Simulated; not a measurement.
Consider Ge.

Input file:

```
crystal:
  lattice:
    - [4.79476511, 0.0, 0.0]
    - [-2.397382555, 4.1523883905, 0.0]
    - [0.0, 0.0, 2.7091064684]
  atoms:
    - { symbol: Ge, position: [1.0, 0.0, 1.0] }
    - { symbol: Ge, position: [0.3333333333, 0.6666666667, 0.5] }
    - { symbol: Ge, position: [0.6666666667, 0.3333333333, 0.5] }
hamiltonian:
  xc: lda
  pseudopotentials:
    kind: paw
    paw:
      Ge: "pseudopotentials/Ge.paw"
basis:
  ecutwfc: 420
  fft_grid_basis: typed
kpoints:
  mp_grid: { grid: [9, 9, 13], shift: [0, 0, 0] }
magnetization:
  spin_polarized: false
scf:
  occupations: { method: fermi_dirac, width: 0.1 }
  lower_state_search: "off"
output:
  stress: true
  write_density: true
  write_potential: true
  elf: true
  volumetric_format: npy
```

Below, planes, directions and counts refer to the conventional cell (a = 4.79 Å, b = 4.79 Å, c = 2.71 Å, α = 90.00°, β = 90.00°, γ = 120.00°).

Space group P6/mmm; set up as Ge, omega (AlB2-type); a generated structure, not necessarily the stable one; a base cell at its own volume.

These are results of DFT, LDA (PW92), plane waves (420 eV) with PAW, scalar-relativistic, not measurements.

### What will maps of the valence pseudo-density and electron localisation function show?

Ge–Ge (2.77 Å): the density is about 0.27 e/Å³ at the midpoint; the ELF reaches about 0.50 near the midpoint.

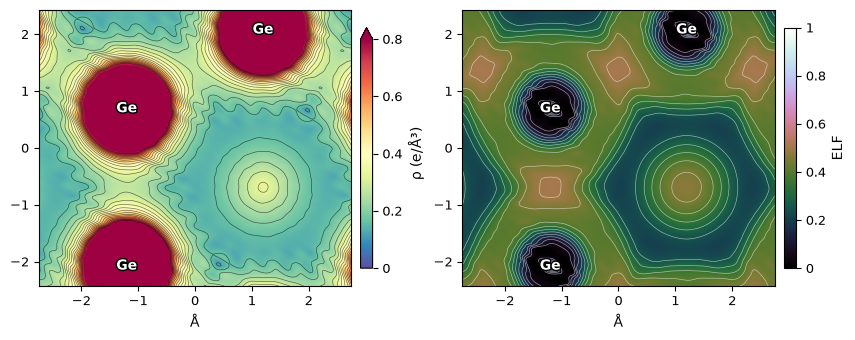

Computed valence pseudo-density and electron localisation function on the (001) plane of the conventional cell, in this order. 

In a PAW calculation such maps are meaningful between the atoms, not at the nuclei.

Cost: the run behind this (3 atoms in its input) took 4.4 s of wall time on 2 threads of Arm Neoverse V1. The host was shared with other jobs. The program was a development build.
